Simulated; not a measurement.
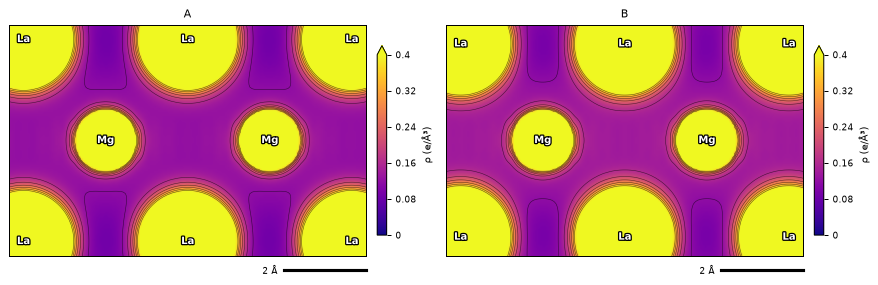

LaMg. The valence pseudo-density of two cells that differ in size and shape, on the (11̄0) plane of each (indices in the axes of the calculation cell), at one length scale and on one colour scale: A has 24.5 Å³ an atom and B 22.5.

Method: DFT PBE, scalar-relativistic, plane waves, PAW.

The larger cell:

```cif
data_structure
_symmetry_space_group_name_H-M 'P 1'
_symmetry_Int_Tables_number 1
_cell_length_a 3.5182
_cell_length_b 3.5182
_cell_length_c 3.9634
_cell_angle_alpha 90.000
_cell_angle_beta 90.000
_cell_angle_gamma 92.259
_cell_volume 49.02
loop_
_atom_site_label
_atom_site_type_symbol
_atom_site_fract_x
_atom_site_fract_y
_atom_site_fract_z
_atom_site_occupancy
La1 La 0.00000 0.00000 0.00000 1
Mg1 Mg 0.50000 0.50000 0.50000 1
```

The smaller cell: a = 3.370 Å, b = 3.370 Å, c = 3.963 Å, α = 90.00°, β = 90.00°, γ = 92.36°.

Q: What does the compression do to the bonding and the properties?

A: From the larger cell to the smaller, the shortest La–Mg contact goes from 3.14 to 3.06 Å, and the density at its midpoint from 0.15 to 0.17 e/Å³; the pressure goes from 12 to 19 GPa.

Cost: of two timed runs behind this (PBE single point; inputs of 2 atoms), the shorter took 7.2 s of wall time and the longer 7.6 s, on 2 threads of Intel Xeon Platinum 8259CL (Skylake/Cascade Lake). The hosts were shared with other jobs. The program was a development build.
